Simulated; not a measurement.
## W: a changed input and its effect

System: W (3 atoms in the cell).
Method of run A: DFT, PBE, PAW with the program's default frozen-core files, scalar-relativistic, no spin polarisation.

Its volume is 0.55 times that of the source entry. Text and figures count atoms from 1; the logs count them from 0 in places.

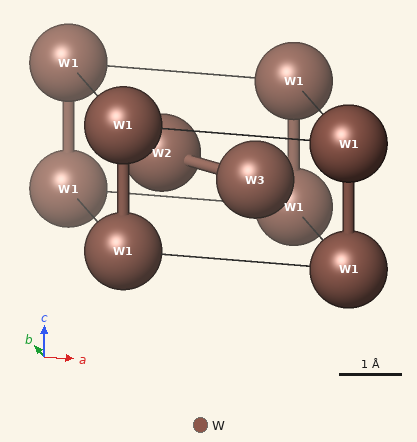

Figure 1. The structure as given in the input (ball-and-stick view of the cell of the calculation, seen slightly off an axis; atoms are numbered from 1 in the order of the input).

### Input file, run A
```yaml
crystal:
  lattice:
    - [3.8403504848, 0.0, 0.0]
    - [-1.9201752424, 3.3258410792, 0.0]
    - [0.0, 0.0, 2.1372263385]
  atoms:
    - { symbol: W, position: [0.0, 0.0, 0.0] }
    - { symbol: W, position: [0.3333333333, 0.6666666667, 0.5] }
    - { symbol: W, position: [0.6666666667, 0.3333333333, 0.5] }
kpoints:
  mp_grid: { grid: [8, 8, 11] }
scf:
  occupations: { method: fermi_dirac, width: 0.08 }
hamiltonian:
  xc: pbe
  pseudopotentials: { kind: paw }
output:
  forces: true
  stress: true
relax:
  f_tol: 0.005
  max_steps: 30
  cell: { stress_tol: 0.43, fix: [volume] }
```

Launched with:
```bash
dft run input.yaml --threads 1 --pin off --max-ram 3072MiB --backend cpu --events-out ev --progress --plain --runs-dir out
```

Hardware: 1 thread of Arm Neoverse V2, 24 GiB of memory available, shared host.

### Output, shortened to warnings, some set-up lines, iterations and results (run A)
```
Basis set: ecut = 420 eV, 571 PW (Γ), exchange–correlation on 54×54×30 points (8 copies of the dense FFT grid, shifted against one another)
Symmetry: 24 space group operations
k-points: 60 of 704
Initial density: superposition of atomic densities (neutral atoms: chi_scale 0, normalization atom), corrected by the library's trained network
[...]
SCF iter   1: F=—  HF=-31129.903260 eV  |F-HF|=—  |Δ(HF+E_count)|=         —  Δρ=4.15e-2  dr2=2.52e-1  ethr=1.77e-3  ⟨swp⟩=5.9  Hψ=7542  notcnv=0
SCF iter   2: F=—  HF=-31129.885989 eV  |F-HF|=—  |Δ(HF+E_count)|=   1.73e-2  Δρ=2.53e-2  dr2=1.15e-1  ethr=6.00e-4  ⟨swp⟩=1.5  Hψ=2100  notcnv=0  defer=1
SCF iter   3: F=—  HF=-31129.866513 eV  |F-HF|=—  |Δ(HF+E_count)|=   1.95e-2  Δρ=1.30e-3  dr2=3.44e-4  ethr=2.73e-4  ⟨swp⟩=2.3  Hψ=2419  notcnv=0  defer=1
SCF iter   4: F=—  HF=-31129.866608 eV  |F-HF|=—  |Δ(HF+E_count)|=   9.42e-5  Δρ=1.78e-4  dr2=7.41e-6  ethr=8.19e-7  ⟨swp⟩=2.2  Hψ=2663  notcnv=0  defer=1
SCF iter   5: F=—  HF=-31129.866597 eV  |F-HF|=—  |Δ(HF+E_count)|=   1.02e-5  Δρ=2.67e-5  dr2=1.15e-7  ethr=1.76e-8  ⟨swp⟩=2.2  Hψ=2483  notcnv=0  defer=2
[... 39 lines ...]
SCF iter   5: F=-31130.101022 eV  HF=-31130.101022 eV  |F-HF|=0.00e0  |Δ(HF+E_count)|=  7.28e-12  Δρ=7.73e-8  dr2=1.27e-12  ethr=1.00e-12  ⟨swp⟩=1.0  Hψ=1560  notcnv=0
SCF iter   6: F=-31130.101022 eV  HF=-31130.101022 eV  |F-HF|=0.00e0  |Δ(HF+E_count)|=  7.28e-12  Δρ=1.60e-8  dr2=2.37e-14  ethr=1.00e-12  ⟨swp⟩=1.0  Hψ=1560  notcnv=0
SCF iter   7: F=-31130.101022 eV  HF=-31130.101022 eV  |F-HF|=3.64e-12  |Δ(HF+E_count)|=  3.64e-12  Δρ=5.17e-9  dr2=4.31e-15  ethr=1.00e-12  ⟨swp⟩=1.1  Hψ=3366  notcnv=0
SCF 6 converged in 7 iterations: F = -31130.101022 eV  dr2 = 4.31e-15
relax step   6: F+E_penalty+E_count = -31130.10102227 eV  Δ(F+E_penalty+E_count) = -3.018e-4 eV  max|allowed force component| = 8.758e-16 eV/Å  Δτ_max = 0.0000 Å  P = …
basis re-selected at this cell: Δ(F+E_penalty+E_count) = -3.018e-4 eV, ΔP = -0.001 GPa vs the last step (what re-selecting the basis moved, of the pressure what is left beyond the Pulay correction that the steps carried, after the strain that the cell walked since its last selection, with what the …
SCF converged after 7 iterations
Free energy (F): -31130.101022 eV
Harris-Foulkes:  -31130.101022 eV  (|F-HF|=3.64e-12)
Internal energy: -31130.047717 eV  (E = F + TS)
E sigma→0 (E₀):  -31130.074370 eV
Entropy (-TS):   -0.053305 eV (-17.768 meV/atom)
Fermi energy:    40.776365 eV
--- Per-component energies (eV) ---
  E_band       = 475.362144
  E_kinetic    = 1480.003396
  E_local      = -625.380630  (includes V_loc(G=0)·N_el)
  E_nonlocal   = 30.998023
  E_hartree    = 373.306365
  E_xc         = -835.769851
  E_vxc        = -762.744668  (∫ρ·V_xc dr)
  E_paw        = -25705.198093  (= ΣΔE_a)
  E_vpaw       = -394.126515  (= ΣTr[D̂ρ^β])
  E_aug_tail   = -0.000192  (compensation charges beyond the density's cutoff)
  E_ewald      = -5848.006735
  E_smearing   = -0.053305  (= −TS)
  E_closure    = 0.000000  (closes the sum)
  Σ components = -31130.101022   (vs F -31130.101022, Δ=0.00e0)
--- Forces (eV/Å), atoms counted from 1 ---
  atom   1  W      0.00000000    -0.00000000     0.00000000
  atom   2  W     -0.00000000     0.00000000     0.00000000
  atom   3  W      0.00000000    -0.00000000    -0.00000000
  max |Σ_I F_I| component: 1.11e-16 eV/Å
--- Stress (GPa, compression-positive) ---
      531.421996      -0.000000      -0.000000
       -0.000000     531.421996       0.000000
       -0.000000       0.000000     531.081793
  P = ⅓ Tr σ = 531.3086 GPa (5313.086 kbar)
--- Relaxed structure (5 steps of the walk, 5 accepted, 1 SCFs on fresh bases) ---
  F+E_penalty+E_count = -31130.10102227 eV   max|allowed force component| = 8.758e-16 eV/Å   (the final SCF, on the basis selected at the relaxed cell)
  cell:  # Å, volume = 27.2975 Å³
    - [3.758236972407096, 4.6835859778174153e-32, -1.5528443772429927e-18]
    - [-1.879118486203548, 3.2547286915464615, 7.764221886215021e-19]
    - [-8.641867235314219e-19, 3.645458104242066e-33, 2.231638880708831]
  atoms:
    - { symbol: W, position: [-1.9104033087882596e-34, 5.951661403053261e-35, 1.8546030753437107e-68] }
[...]
```

The input of run B differs as follows (lines with − go, lines with + come):
```diff
+  algorithm: direct_min
+  dispersion: d3bj
```

How does run B compare with run A?

The total energies belong to different models, so their difference says nothing on which is more stable or more accurate. The pressure goes from 531.31 to 509.67 GPa. The dispersion correction adds attraction between all atoms, which pulls the cell inwards and lowers the pressure. On the same kind of shared host run B took about 3 times as long.

### Output, shortened to warnings, some set-up lines, iterations and results (run B)
```
Basis set: ecut = 420 eV, 571 PW (Γ), exchange–correlation on 54×54×30 points (8 copies of the dense FFT grid, shifted against one another)
Symmetry: 24 space group operations
k-points: 60 of 704
Initial density: superposition of atomic densities (neutral atoms: chi_scale 0, normalization atom), corrected by the library's trained network
[...]
SCF iter   1: F=—  HF=-31133.566917 eV  |F-HF|=—  |Δ(HF+E_count)|=         —  Δρ=4.15e-2  dr2=2.52e-1  ethr=1.77e-3  ⟨swp⟩=4.6  Hψ=5891  notcnv=0
SCF iter   2: F=—  HF=-31133.539762 eV  |F-HF|=—  |Δ(HF+E_count)|=   2.72e-2  Δρ=8.50e-3  dr2=2.38e-2  ethr=5.64e-5  ⟨swp⟩=2.0  Hψ=6786  notcnv=0
SCF iter   3: F=—  HF=-31133.531410 eV  |F-HF|=—  |Δ(HF+E_count)|=   8.35e-3  Δρ=8.05e-4  dr2=1.17e-4  ethr=5.64e-5  ⟨swp⟩=2.4  Hψ=3136  notcnv=0
SCF iter   4: F=—  HF=-31133.531364 eV  |F-HF|=—  |Δ(HF+E_count)|=   4.58e-5  Δρ=4.17e-5  dr2=3.25e-7  ethr=2.79e-7  ⟨swp⟩=2.8  Hψ=2983  notcnv=0
SCF iter   5: F=-31133.531365 eV  HF=-31133.531365 eV  |F-HF|=2.79e-9  |Δ(HF+E_count)|=   1.45e-7  Δρ=4.16e-6  dr2=3.95e-9  ethr=7.74e-10  ⟨swp⟩=3.5  Hψ=4016  notcnv=0
[... 26 lines ...]
SCF iter   1: F=—  HF=-31133.765422 eV  |F-HF|=—  |Δ(HF+E_count)|=         —  Δρ=3.12e-4  dr2=9.78e-7  ethr=3.77e-7  ⟨swp⟩=7.9  Hψ=11304  notcnv=0
SCF iter   2: F=—  HF=-31133.765437 eV  |F-HF|=—  |Δ(HF+E_count)|=   1.59e-5  Δρ=6.97e-6  dr2=6.13e-9  ethr=1.33e-11  ⟨swp⟩=3.7  Hψ=7085  notcnv=0
SCF iter   3: F=-31133.765437 eV  HF=-31133.765437 eV  |F-HF|=2.33e-10  |Δ(HF+E_count)|=   2.11e-9  Δρ=1.16e-6  dr2=2.78e-10  ethr=1.33e-11  ⟨swp⟩=3.0  Hψ=3748  notcnv=0
SCF 6 converged in 3 iterations: F = -31133.765437 eV  dr2 = 2.78e-10
relax step   6: F+E_penalty+E_count = -31133.76543741 eV  Δ(F+E_penalty+E_count) = -2.926e-4 eV  max|allowed force component| = 8.142e-16 eV/Å  Δτ_max = 0.0000 Å  P = …
basis re-selected at this cell: Δ(F+E_penalty+E_count) = -2.926e-4 eV, ΔP = -0.001 GPa vs the last step (what re-selecting the basis moved, of the pressure what is left beyond the Pulay correction that the steps carried, after the strain that the cell walked since its last selection, with what the …
SCF converged after 3 iterations
Stability not checked: this state was not tested for a lower state beside it, because a direct minimisation reached the state, and no test of it is asked (direct_minimisation; see scf.lower_state_search)
Free energy (F): -31133.765437 eV
Harris-Foulkes:  -31133.765437 eV  (|F-HF|=2.33e-10)
Internal energy: -31133.712127 eV  (E = F + TS)
E sigma→0 (E₀):  -31133.738782 eV
Entropy (-TS):   -0.053310 eV (-17.770 meV/atom)
Fermi energy:    40.776571 eV
--- Per-component energies (eV) ---
  E_band       = 475.361950
  E_kinetic    = 1480.004422
  E_local      = -625.381303  (includes V_loc(G=0)·N_el)
  E_nonlocal   = 30.997680
  E_hartree    = 373.306783
  E_xc         = -835.770126
  E_vxc        = -762.744959  (∫ρ·V_xc dr)
  E_paw        = -25705.198270  (= ΣΔE_a)
  E_vpaw       = -394.126664  (= ΣTr[D̂ρ^β])
  E_aug_tail   = -0.000192  (compensation charges beyond the density's cutoff)
  E_ewald      = -5848.006701
  E_disp       = -3.664421  (pairwise vdW)
  E_smearing   = -0.053310  (= −TS)
  E_closure    = 0.000000  (closes the sum)
  Σ components = -31133.765437   (vs F -31133.765437, Δ=0.00e0)
--- Forces (eV/Å), atoms counted from 1 ---
  atom   1  W     -0.00000000     0.00000000     0.00000000
  atom   2  W     -0.00000000     0.00000000     0.00000000
  atom   3  W     -0.00000000    -0.00000000    -0.00000000
  max |Σ_I F_I| component: 3.33e-16 eV/Å
--- Stress (GPa, compression-positive) ---
      509.782584       0.000000      -0.000000
        0.000000     509.782584      -0.000000
       -0.000000      -0.000000     509.450121
  P = ⅓ Tr σ = 509.6718 GPa (5096.718 kbar)
--- Relaxed structure (5 steps of the walk, 5 accepted, 1 SCFs on fresh bases) ---
  F+E_penalty+E_count = -31133.76543741 eV   max|allowed force component| = 8.142e-16 eV/Å   (the final SCF, on the basis selected at the relaxed cell)
  cell:  # Å, volume = 27.2975 Å³
    - [3.7583171928651473, 3.668263143465388e-32, -1.5512937427275542e-18]
[...]
```

### The two runs side by side

| quantity | run A | run B |
| --- | --- | --- |
| outcome | converged | converged |
| free energy per atom (eV) | −10376.7003 | −10377.9218 |
| energy per atom, smearing taken to zero (eV) | −10376.6915 | −10377.9129 |
| pressure (GPa) | 531.31 | 509.67 |
| largest force (eV/Å) | 0.000 | 0.000 |
| SCF iterations | 37 | – |
| irreducible k-points | 60 | 60 |
| wall time (shared host) | 11 s | 33 s |

For both runs: Spin–orbit coupling is left out, which matters for W. For run A: The cell is under a pressure of 531 GPa at this level, so it is not at its equilibrium volume. For run B: The cell is under a pressure of 510 GPa at this level, so it is not at its equilibrium volume.
